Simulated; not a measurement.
System: PbSe, space group Fm-3m (No. 225) (one of a set of cubic test structures, which need not be the stable phase).

Method: equation of state of a cubic crystal from periodic Kohn-Sham density functional theory without spin, third-order Birch-Murnaghan fit to the free energies; pressure corrected for the finite basis (development build). Level: HSE06, no spin-orbit coupling.

- structure type: rock salt
- atoms in cell: 2
- space group number: 225
- lattice centring: face-centred primitive
- k mesh: 4×4×4
- occupation method: Fermi–Dirac
- occupation width: 0.05 eV
- wave cutoff: 420 eV
- datasets: soft-1 PAW
- density tolerance: 1e-10 eV
- bands: 19
- density cutoff ratio: 4
- search for lower states: default
- exchange singularity: Wigner-Seitz

Predict the energy above the lowest point and pressure against volume. The volume takes the values 27.54, 28.44, 29.34, 30.23, 31.13 Å³/atom.

A third-order Birch–Murnaghan fit gives V0 = 29.40 Å³/atom, B0 = 50.7 GPa and B′ = 4.4. The energy above the lowest point is 20.8 meV/atom at volume 27.54 Å³/atom and 14.6 meV/atom at 31.13 Å³/atom; the lowest computed point is at volume 29.34 Å³/atom (0.0 meV/atom), and no other minimum shows. The pressure falls from 3.812 GPa at volume 27.54 Å³/atom to −2.572 GPa at 31.13 Å³/atom, and changes sign near 29.40 Å³/atom.

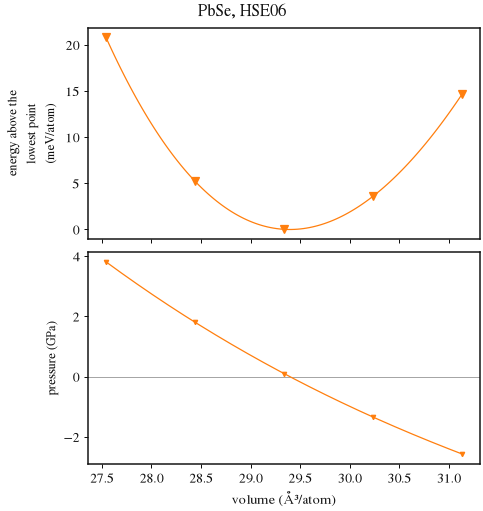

Limits of the calculation: modest k-mesh, values are not fully converged in k; no spin-orbit coupling with 6p elements.
